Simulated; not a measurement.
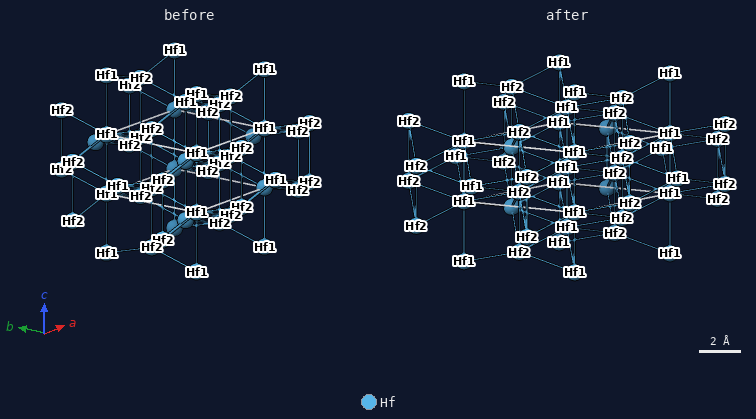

The structure of a crystal of Hf (a generated structure, set up in I4_1/amd) before (left) and after (right) a relaxation, at one scale.

A ball-and-stick model of the conventional cell (2 times the calculation's cell), seen from a free direction. Lengths and directions refer to the drawn axes.

Phase: beta-Sn type.

Computed with an electronic-structure code, DFT, PBEsol, plane waves (420 eV) with PAW, scalar-relativistic.

Input
```yaml
crystal:
  lattice:
    - [-2.7814895756, 2.7814895756, 1.5186933083]
    - [2.7814895756, -2.7814895756, 1.5186933083]
    - [2.7814895756, 2.7814895756, -1.5186933083]
  atoms:
    - { symbol: Hf, position: [0.0, 0.0, 0.0] }
    - { symbol: Hf, position: [0.75, 0.25, 0.5] }
hamiltonian:
  xc: pbesol
  pseudopotentials:
    kind: paw
    paw:
      Hf: "pseudopotentials/Hf.paw"
basis:
  ecutwfc: 420
  fft_grid_basis: typed
kpoints:
  mp_grid: { grid: [12, 12, 8], shift: [0, 0, 0] }
magnetization:
  spin_polarized: false
scf:
  occupations: { method: fermi_dirac, width: 0.1 }
relax:
  max_steps: 60
  f_tol: 0.01
  cell: {}
```

Summarise the run.

Answer. No atom moves by more than 0.005 Å relative to the cell. Cell: a = b 5.563 → 5.804 Å (+4.3 %), c 3.037 → 3.081 Å (+1.4 %), γ 90.0° → 124.2°. Volume −8.7 %. Some distances before and after: Hf1–Hf1 4.217 → 3.118 Å, Hf1–Hf2 2.883 → 3.003 Å, Hf1–Hf1 (another image) 3.037 → 3.081 Å. New near contacts form: Hf1–Hf1 (4.22 → 3.12 Å), Hf2–Hf2 (4.22 → 3.12 Å). Among the angles between lasting bonds that change: Hf2–Hf1–Hf2 94.0° → 126.3°, Hf2–Hf1–Hf2 94.0° → 62.7°. The space group (tolerance 0.01 Å) goes from I4_1/amd (No. 141) to Fddd (No. 70). After 22 accepted moves (26 points after the start) the energy has fallen by 529 meV per atom. The largest force component goes from 0.00097 to 0.00039 eV/Å. Pressure: −4.75 GPa at the start and 0.00 GPa at the end. The line search rejected the trial steps at points 1, 23 of the run, counted from 0. The SCF was repeated twice at an unchanged geometry on a basis and grid sized afresh for the cell, which shifted the energy by 22.6 meV per atom at most. The program noted that a PAW file was made for another functional than the run's.

The PBEsol relaxation behind this (2 atoms in its input) took 2.9 min of wall time on 2 threads of Intel Xeon 6975P-C (Granite Rapids). The host was shared with other jobs. The program was a development build.
